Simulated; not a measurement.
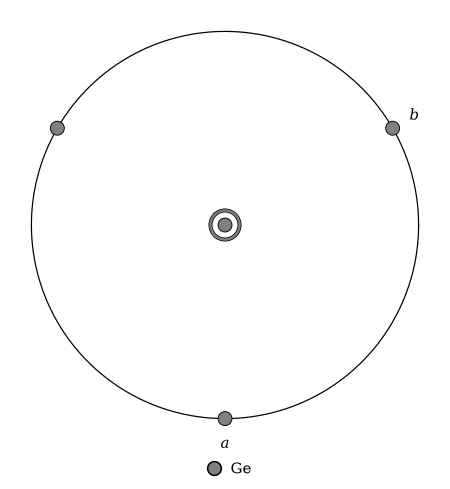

Crystal: Ge, coordinates from a relaxation with DFT PBE, scalar-relativistic, plane waves, PAW; the starting structure was generated, so it need not be a known form of this composition. Directions from one germanium atom at (1/3, 2/3, 5/12) to its bonded neighbours, in stereographic projection down c (filled: above the plane of the page or in it, open: below). Geometry calculated from the standardised cell; symmetry tolerance 0.002 Å.

Neighbours are counted up to 2.93 Å for Ge.

```
CELL_PARAMETERS angstrom
7.94472 0.00000 0.00000
-3.97236 6.88033 0.00000
0.00000 0.00000 11.09509
ATOMIC_POSITIONS crystal
Ge 0.33333 0.66667 0.41667
Ge 0.33333 0.66667 0.91667
Ge 0.00000 0.00000 0.00000
Ge 0.33333 0.66667 0.16667
Ge 0.00759 0.33333 0.08333
Ge 0.66667 0.67426 0.08333
Ge 0.32574 0.99241 0.08333
Ge 0.00000 0.65908 0.25000
Ge 0.65908 0.00000 0.25000
Ge 0.34092 0.34092 0.25000
Ge 0.00000 0.00000 0.75000
Ge 0.00000 0.00000 0.25000
Ge 0.66667 0.33333 0.33333
Ge 0.00000 0.00000 0.50000
Ge 0.67426 0.66667 0.41667
Ge 0.33333 0.00759 0.41667
Ge 0.99241 0.32574 0.41667
Ge 0.66667 0.99241 0.58333
Ge 0.32574 0.33333 0.58333
Ge 0.00759 0.67426 0.58333
Ge 0.66667 0.33333 0.08333
Ge 0.66667 0.33333 0.58333
Ge 0.33333 0.66667 0.66667
Ge 0.66667 0.33333 0.83333
Ge 0.34092 0.00000 0.75000
Ge 0.00000 0.34092 0.75000
Ge 0.65908 0.65908 0.75000
Ge 0.33333 0.32574 0.91667
Ge 0.99241 0.66667 0.91667
Ge 0.67426 0.00759 0.91667
```

How many neighbours are there, and at what angles?

Answer. 5: 3 Ge at 2.71 Å, 2 Ge at 2.77 Å. Angles between bonds: 90° (6×), 120° (3×), 180° (1×).

What is the site's symmetry in the crystal?

Answer. Point group 32 (D3), order 6: one threefold axis, three twofold axes. In No. 167, R-3c, hexagonal axes this is Wyckoff position 6a.

The PBE cell relaxation behind this (10 atoms in its input) took 11 min of wall time on one thread of Intel Xeon at 2.5 GHz (Skylake/Cascade Lake), with a peak memory of 0.73 GiB. The command was `dft run input.yaml --threads 1 --pin off --max-ram 2560MiB --backend cpu --events-out ev --progress --plain --runs-dir out`. The host was shared with other jobs. The program was a development build.
